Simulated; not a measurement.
Take the following structure.

```cif
data_structure
_symmetry_space_group_name_H-M 'F -4 3 m'
_symmetry_Int_Tables_number 216
_cell_length_a 6.4032
_cell_length_b 6.4032
_cell_length_c 6.4032
_cell_angle_alpha 90.000
_cell_angle_beta 90.000
_cell_angle_gamma 90.000
_cell_volume 262.53
loop_
_atom_site_label
_atom_site_type_symbol
_atom_site_symmetry_multiplicity
_atom_site_Wyckoff_symbol
_atom_site_fract_x
_atom_site_fract_y
_atom_site_fract_z
_atom_site_occupancy
Cd1 Cd 4 a 0.00000 0.00000 0.00000 1
Te1 Te 4 d 0.25000 0.25000 0.75000 1
```

> Characterise the structure given above.

The structure is one of CdTe. The lattice is face-centred cubic and the space group F-43m (No. 216). Its structure type: zinc blende (sphalerite type). The cell comprises 4 formula units: 4 Cd, 4 Te. Each Cd has four Te in a tetrahedral arrangement at 2.77 Å. The neighbours of Te are four Cd in a tetrahedral arrangement at 2.77 Å. The bonds build a three-dimensional framework.

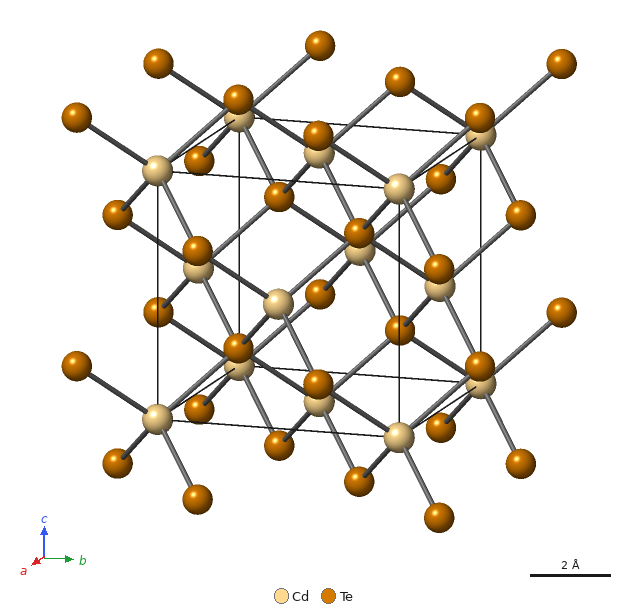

Shown here is a ball-and-stick view of the crystal, taken slightly off an axis. The frame is the conventional unit cell; atoms at its boundary are shown with their periodic copies. Atoms of adjacent cells appear where they bond to atoms in the box.

The structure was taken from a structure as deposited in the Crystallography Open Database. The cell was then strained or its atoms displaced on purpose. The atoms were relaxed in a fixed cell with DFT, PBE, plane-wave PAW, scalar-relativistic, frozen cores.

At this level of theory the cell isn't at rest (compressed, at 4 GPa), so its distances can differ from those at equilibrium, the more so the softer the solid.

Time and hardware: the run behind this (2 atoms in its input) took 26 s on one thread of Intel Xeon at 2.5 GHz (Skylake/Cascade Lake), with a peak memory of 0.46 GiB. Command: `dft run input.yaml --threads 1 --pin off --max-ram 3072MiB --backend cpu --events-out ev --progress --plain --runs-dir out`. The host was shared, and the program was a development build.
